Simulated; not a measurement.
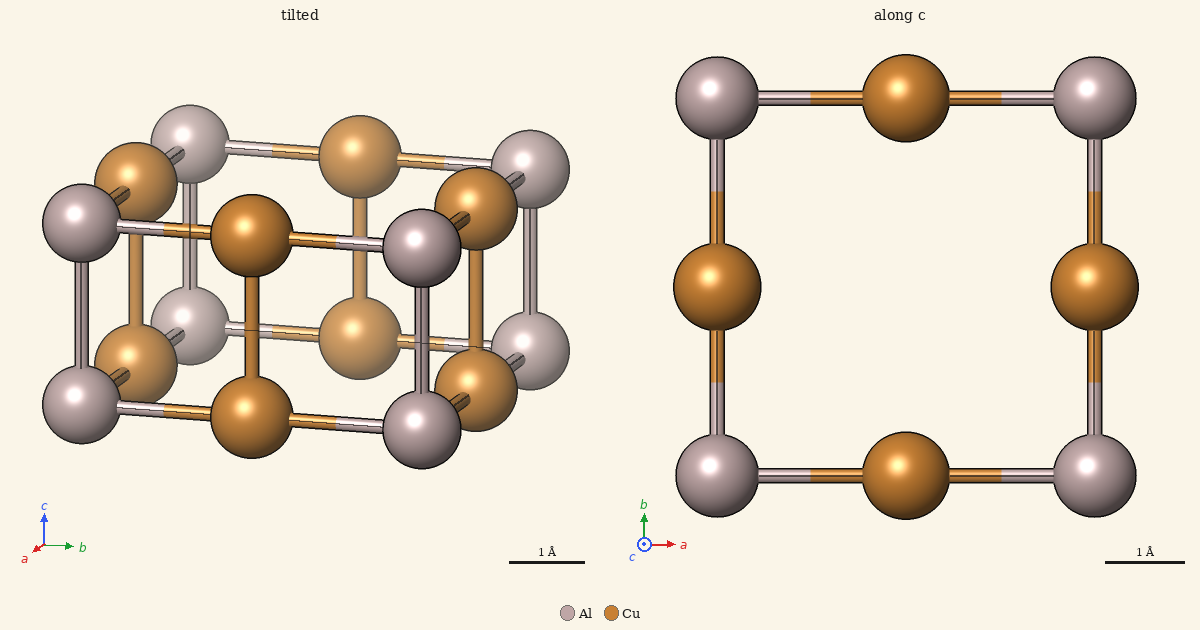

Drawn in the ball-and-stick manner and seen slightly off an axis and along the c axis. The edges of the conventional unit cell are marked. Cell: a = 4.80 Å, b = 4.80 Å, c = 2.51 Å, α = 90.00°, β = 90.00°, γ = 90.00°.

Origin of the cell: a structure type filled with these elements by a generator (whether the compound takes this form wasn't checked). Earlier steps of the study may have refined or changed the cell and positions. It went into a calculation with the program.

> Characterise what is shown.

The formula is AlCu2. It is primitive tetragonal, space group P4/mmm (No. 123). The cell has 3 atoms, namely 1 Al, 2 Cu. Each Al is bonded to four Cu and two Al in an octahedral arrangement (about 2.4 Å to Cu, 2.5 Å to Al). Around each Cu lie two Al and two Cu in a square planar arrangement (about 2.4 Å to Al, 2.5 Å to Cu). The bonds build a three-dimensional framework.

Level of theory and settings: DFT PBE, scalar-relativistic, plane waves, PAW, a kinetic-energy cutoff of 420 eV, the zone sampled with 10×10×18 points, Gaussian smearing of 0.1 eV, no spin polarisation.

> Is the electronic structure metallic or gapped?

No gap: in this calculation bands cross the Fermi level.

> What are the atomic charges by Bader's partition?

Al +0.87 e; Cu -0.43 e.

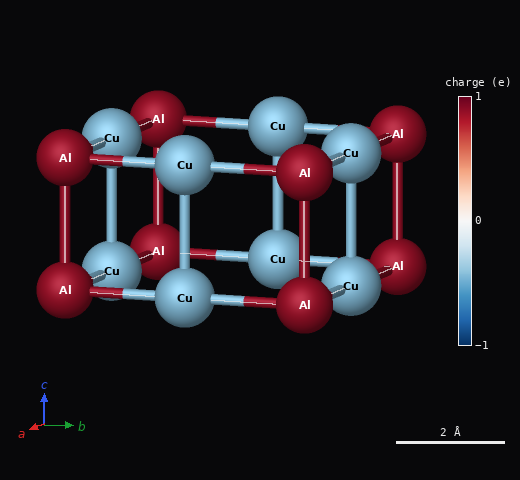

The atoms coloured by those charges. The run's cell of 3 atoms is drawn.

> Has the structure come to rest?

Yes. All forces vanish to within 0.01 eV/Å. The pressure is 0.0 GPa, close to zero.

Time and hardware: the PBE single point behind this (3 atoms in its input) took 39 s (wall time) on one thread of Intel Xeon 6975P-C (Granite Rapids), with a peak memory of 0.65 GiB. The command was `dft run input.yaml --threads 1 --pin off --max-ram 2560MiB --backend cpu --events-out ev --progress --plain --runs-dir out`. The host was shared, so the time is rough. The program was a development build.
